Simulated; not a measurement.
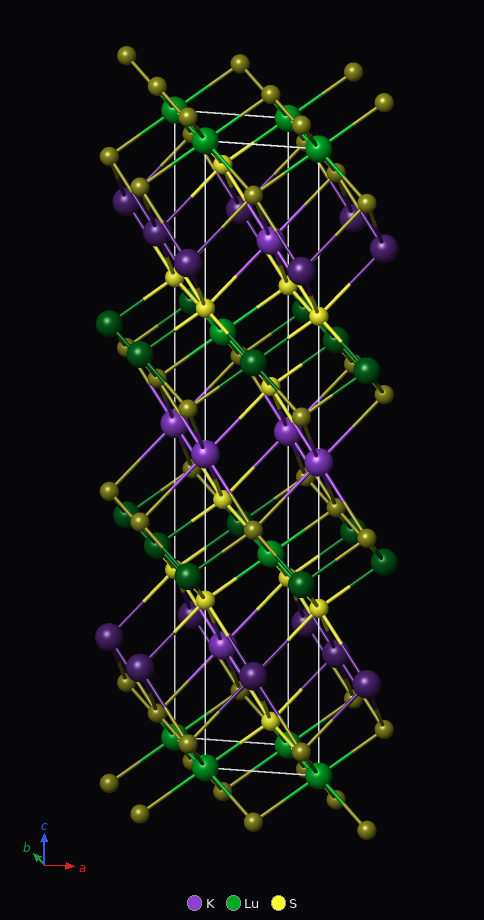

Drawn in the ball-and-stick manner and seen slightly off an axis. The box is the conventional unit cell; atoms on or close to its faces, edges and corners are drawn wherever they repeat. Bonds that leave the box are completed with the atoms at their other ends, in fainter colours.

KLuS$_{2}$, α-NaFeO₂ type, space group R-3m (No. 166), a = 3.974 Å, b = 3.974 Å, c = 22.049 Å, α = 90.00°, β = 90.00°, γ = 120.00°. The structure was taken from a structure type known for this compound. Earlier steps of the study may have refined or changed the cell and positions. It went into a calculation with the program.

This one geometry was computed with an electronic-structure code (DFT, plane waves, PAW) at four levels of theory: PBEsol, PBE with spin-orbit coupling, r2SCAN and LDA.

Q: Which level gives the highest pressure at this volume, and what does that say about its equilibrium volume?

A: Highest: PBE with spin-orbit coupling (-0.1 GPa), which points to the largest equilibrium volume. Lowest, with the smallest volume: LDA (-4.6 GPa). Levels within 0.5 GPa of each other can't be told apart.

Q: How does the band gap change with the level of theory?

A: LDA: a gap of 2.13 eV on the k-mesh; PBEsol: a gap of 2.23 eV on the k-mesh; PBE with spin-orbit coupling: a gap of 2.30 eV on the k-mesh; r2SCAN: a gap of 2.74 eV on the k-mesh.

Q: Collect the results in a table.

A:
| level | cutoff (eV) | k-mesh of the run's cell | gap (eV) | pressure (GPa) |
| --- | --- | --- | --- | --- |
| PBEsol | 420 | 10×10×10 | 2.23 | -2.5 |
| PBE with spin-orbit coupling | 420 | 10×10×10 | 2.30 | -0.1 |
| r2SCAN | 500 | 10×10×10 | 2.74 | -1.0 |
| LDA | 420 | 10×10×10 | 2.13 | -4.6 |

Gaps are taken on the k-mesh or band path of each run.

Wall-clock times with 4 atoms in the input: PBEsol single point, 13 s; LDA single point, 13 s; r2SCAN single point, 33 s; PBE single point with spin-orbit coupling, 1.9 min. They ran on 2 threads of Arm Neoverse V1. Launch command: `dft run input.yaml --threads 2 --pin off --max-ram 2662MiB --backend cpu --events-out ev --progress --plain --runs-dir out`. The times give a sense of scale, and aren't a controlled comparison. The hosts were shared, and the program was a development build.
